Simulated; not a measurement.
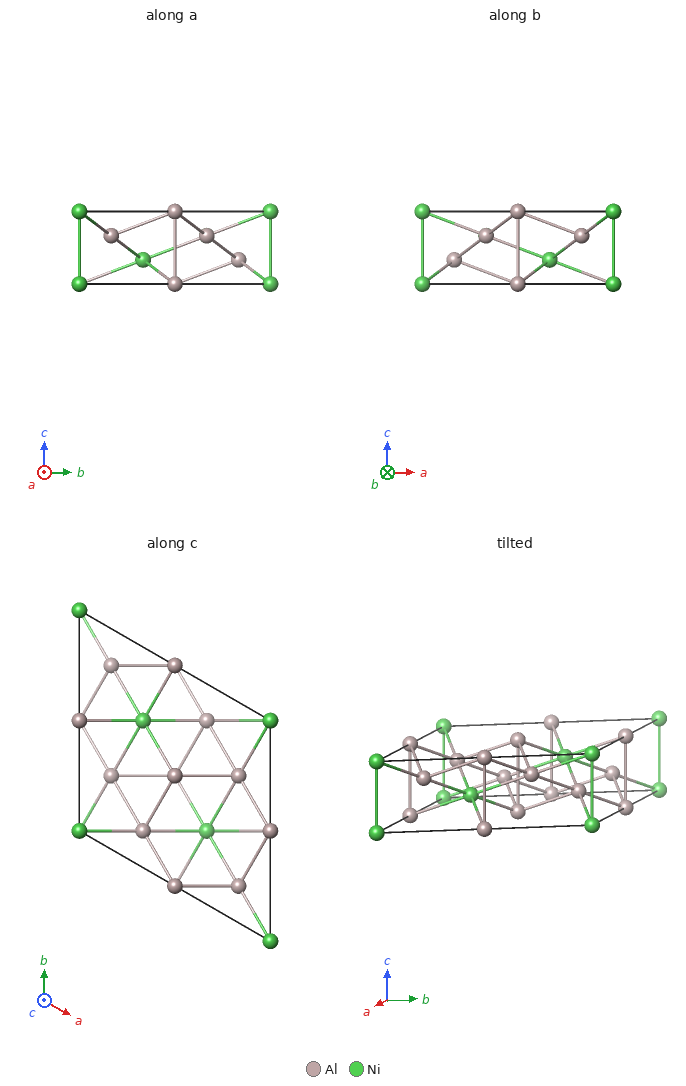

A ball-and-stick rendering, viewed along the a axis, along the b axis, along the c axis and slightly off an axis. The conventional unit cell is outlined; an atom on or near a face, edge or corner is repeated at each equivalent position.

Lattice parameters: a = 8.474 Å, b = 8.474 Å, c = 2.786 Å, α = 90.00°, β = 90.00°, γ = 120.00°.

**Give the structure in the form of a table of Wyckoff sites.**

Space group R-3m:H (No. 166).
```csv
atom,site,x,y,z
Al,9e,0.8333,0.1667,0.6667
Ni,3a,0.0000,0.0000,0.0000
```

Origin of the cell: a structure type filled with these elements by a generator (whether the compound takes this form wasn't checked). What is shown is the relaxed result from DFT PBE, scalar-relativistic, plane waves, PAW.

Run time: the PBE cell relaxation behind this (4 atoms in its input) took 10 min on one thread of Intel Xeon at 2.5 GHz (Skylake/Cascade Lake), with a peak memory of 0.81 GiB. The host was shared, so the time is rough. The program was a development build.
